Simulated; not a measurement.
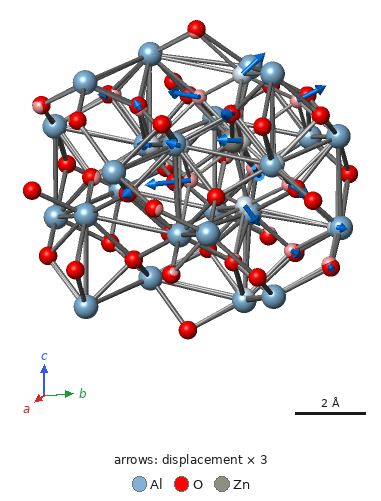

This is a relaxation of a defect cell of composition Al₄₈O₇₂Zn (cell charge −1). The starting structure is drawn faded, the final one solid; blue arrows show the displacements, magnified 3 times.

The picture is a ball-and-stick view of the atoms within 5.0 Å of the atom that moves most (axes of the cell of the calculation (origin shifted)), seen slightly off an axis.

Level of theory: DFT, PBEsol, PAW, plane waves. (plane-wave cutoff 420 eV; k-point mesh 1 × 1 × 1; mesh shifted by (0.25, 0.25, 0.25); collinear spin; atoms relaxed in a fixed cell; force threshold 0.03 eV/Å; at most 80 steps)

Which element moves most?

Answer. Oxygen: up to 0.46 Å, against 0.30 Å for aluminium.

What happened in the run?

Answer. After 12 geometry steps the energy has fallen by 7.807 eV per cell of the calculation. The largest force component goes from 9.7 to 0.011 eV/Å. The largest move is that of an O atom, 0.46 Å along −b. Largest moves by element: O 0.46 Å, Al 0.30 Å, Zn 0.28 Å. The cell stays as it was. Near-neighbour distances that change, for instance: Al–O 1.892 → 2.510 Å, Al–O 1.797 → 2.395 Å, O–Zn 2.034 → 2.567 Å, Al–O 1.882 → 2.354 Å. Near contacts open, among them: Al–O (1.80 → 2.39 Å), Al–O (1.89 → 2.51 Å). Bond angles that change, for instance: Al–Zn–Al 175.2° → 152.0°, Al–O–Al 131.1° → 152.7°, Al–O–Al 132.0° → 152.5°. Cost: 33 s on 1 × NVIDIA GB300 Max-Q with 8 threads of Arm Neoverse-V2, peak memory 2.2 GiB.

Limits of the set-up: the cell is charged, on a uniform background, and energies carry no finite-size correction.
